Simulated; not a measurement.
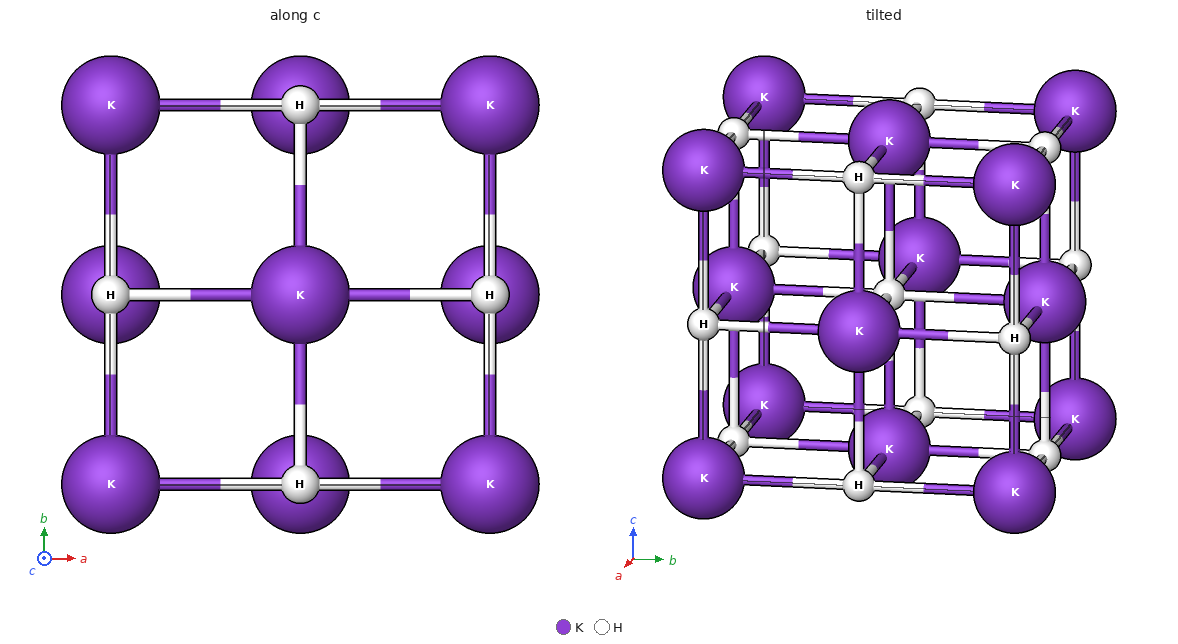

Drawn in the ball-and-stick manner and seen along the c axis and slightly off an axis. The edges of the conventional unit cell are marked.

KH, space group Fm-3m (No. 225), a = 5.69 Å, b = 5.69 Å, c = 5.69 Å, α = 90.00°, β = 90.00°, γ = 90.00°.

Calculation details: DFT r2SCAN, scalar-relativistic, plane waves, PAW; a cutoff energy of 500 eV, k-points about 0.24 Å⁻¹ apart, Gaussian smearing of 0.02 eV, no spin polarisation.

Is the electronic structure metallic or gapped?

Answer. An insulator at this level, with a gap of 3.88 eV on the k-mesh (the true edges may lie between mesh points, so the gap can be somewhat smaller).

Origin of the cell: a structure type filled with these elements by a generator (whether the compound takes this form wasn't checked). Earlier steps of the study may have refined or changed the cell and positions. A calculation with the program used it as input.

Timing: the run behind this (2 atoms in its input, 2 SCF iterations) took 2 s (wall time) on one thread of Arm Neoverse V2, with a peak memory of 0.33 GiB. The host was shared, so the time is rough. The program was a development build.
